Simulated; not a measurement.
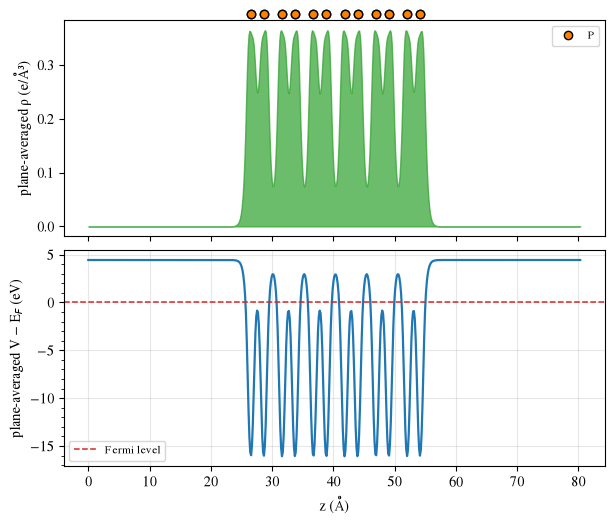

The picture shows: P. Plane average of the electrostatic potential (local pseudopotential plus Hartree) felt by an electron and of the valence pseudo-density across the slab. Circles mark the heights of the atoms.

Method: DFT PBE+D3(BJ), scalar-relativistic, plane waves, PAW.

The density is the valence pseudo-density of a PAW calculation; it isn't the true density close to the nuclei.

Read off the work function of this surface.

Answer. The potential is flat in the vacuum, 4.43 eV above the Fermi level; this is the work function, the same on both faces.

How thick is the slab, and how wide the vacuum?

Answer. The outermost nuclei are 27.6 Å apart, in 12 atomic planes; the rest of the cell's height, 52.8 Å, is vacuum.

Cost: the PBE+D3(BJ) relaxation behind this (24 atoms in its input) needed 2.2 min of wall time on 8 threads of Intel Xeon 6975P-C (Granite Rapids), with a peak memory of 5.2 GiB. The host was shared, and the program was a development build.
